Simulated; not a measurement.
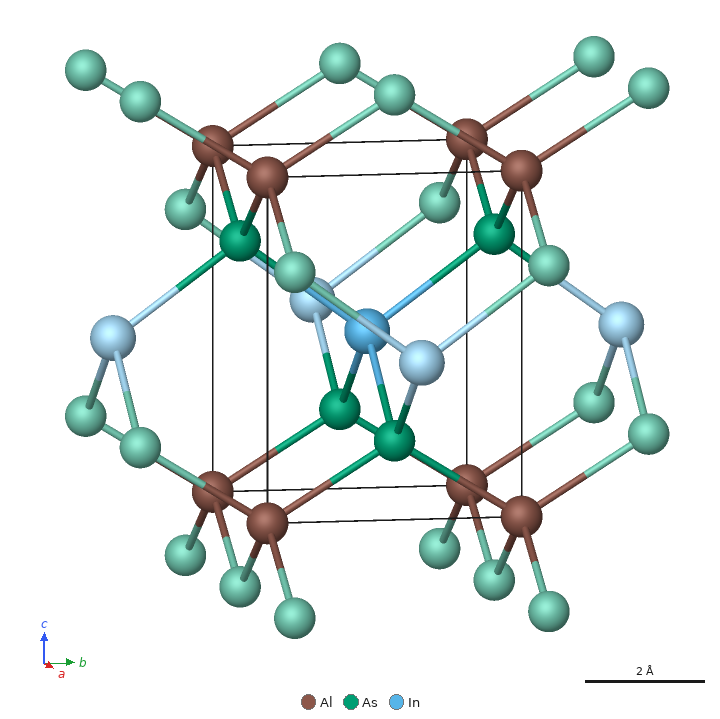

The image is a ball-and-stick drawing of a crystal, viewed slightly off an axis. One conventional unit cell is framed, with atoms on its boundary repeated. Atoms just outside the outline that bond to atoms inside are added, in fainter colours.

AlInAs$_{2}$, space group P-4m2 (No. 115), a = 4.392 Å, b = 4.392 Å, c = 5.889 Å, α = 90.00°, β = 90.00°, γ = 90.00°. Origin of the cell: a structure type filled with these elements by a generator (whether the compound takes this form wasn't checked). The cell was then strained or its atoms displaced on purpose. A calculation with the program used it as input.

This one geometry was computed with an electronic-structure code (DFT, plane waves, PAW) at three levels of theory: PBE, HSE06 and r2SCAN. It was relaxed with r2SCAN and then strained.

### Which level gives the highest pressure at this volume, and what does that say about its equilibrium volume?

Highest: PBE (-3.7 GPa), which points to the largest equilibrium volume. Lowest, with the smallest volume: HSE06 (-5.7 GPa) and r2SCAN (-5.7 GPa). Levels within 0.5 GPa of each other can't be told apart.

### How does the band gap change with the level of theory?

PBE: a gap of 0.09 eV, direct; r2SCAN: a gap of 0.55 eV, direct; HSE06: a gap of 0.79 eV, direct.

### Collect the results in a table.

| level | cutoff (eV) | k-mesh of the run's cell | gap (eV) | pressure (GPa) |
| --- | --- | --- | --- | --- |
| PBE | 420 | 6×6×4 | 0.09 | -3.7 |
| HSE06 | 420 | 4×4×4 | 0.79 | -5.7 |
| r2SCAN | 500 | 6×6×4 | 0.55 | -5.7 |

Gaps are taken on the k-mesh, the band path or extra points of each run.

Wall times with 4 atoms in the input: PBE single point, 3.2 s; r2SCAN single point, 8.7 s; HSE06 single point, 71 s. They ran on 4 threads (processor not recorded). Each time covers all that its run computed. The program was a development build.
